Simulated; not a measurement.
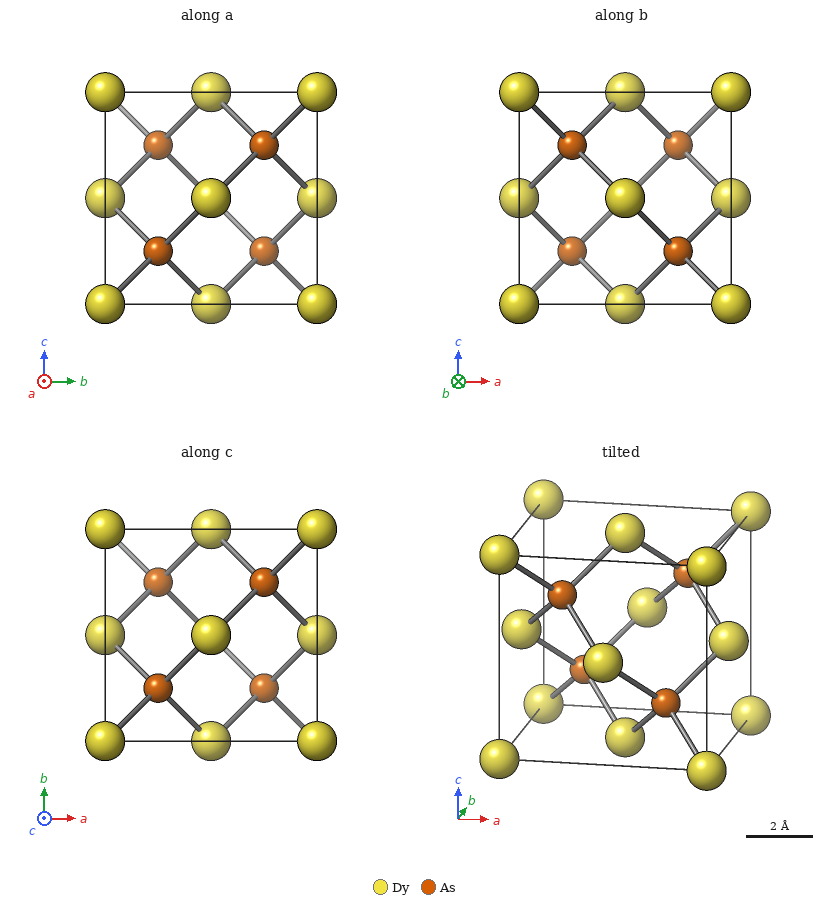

Drawn in the ball-and-stick manner and seen along the a axis, along the b axis, along the c axis and slightly off an axis. One conventional unit cell is framed, with atoms on its boundary repeated.

Lattice parameters: a = 6.4637 Å, b = 6.4637 Å, c = 6.4637 Å, α = 90.000°, β = 90.000°, γ = 90.000°.

### Give the structure in the form of a CIF with its space group and independent sites.

```cif
data_structure
_symmetry_space_group_name_H-M 'F -4 3 m'
_symmetry_Int_Tables_number 216
_cell_length_a 6.4637
_cell_length_b 6.4637
_cell_length_c 6.4637
_cell_angle_alpha 90.000
_cell_angle_beta 90.000
_cell_angle_gamma 90.000
_cell_volume 270.05
loop_
_atom_site_label
_atom_site_type_symbol
_atom_site_symmetry_multiplicity
_atom_site_Wyckoff_symbol
_atom_site_fract_x
_atom_site_fract_y
_atom_site_fract_z
_atom_site_occupancy
Dy1 Dy 4 a 0.0000 0.0000 0.0000 1
As1 As 4 d 0.2500 0.2500 0.7500 1
```

Its origin is a structure type filled with these elements by a generator (whether the compound takes this form wasn't checked). It was relaxed at fixed volume with the program, DFT PBE+U, scalar-relativistic, plane waves, PAW.

The PBE+U fixed-volume relaxation behind this (4 atoms in its input) took 22 s on 2 threads of Intel Xeon 6975P-C (Granite Rapids), with a peak memory of 0.75 GiB. Command: `dft run input.yaml --threads 2 --pin off --max-ram 2662MiB --backend cpu --events-out ev --progress --plain --runs-dir out`. The host was shared, and the program was a development build.
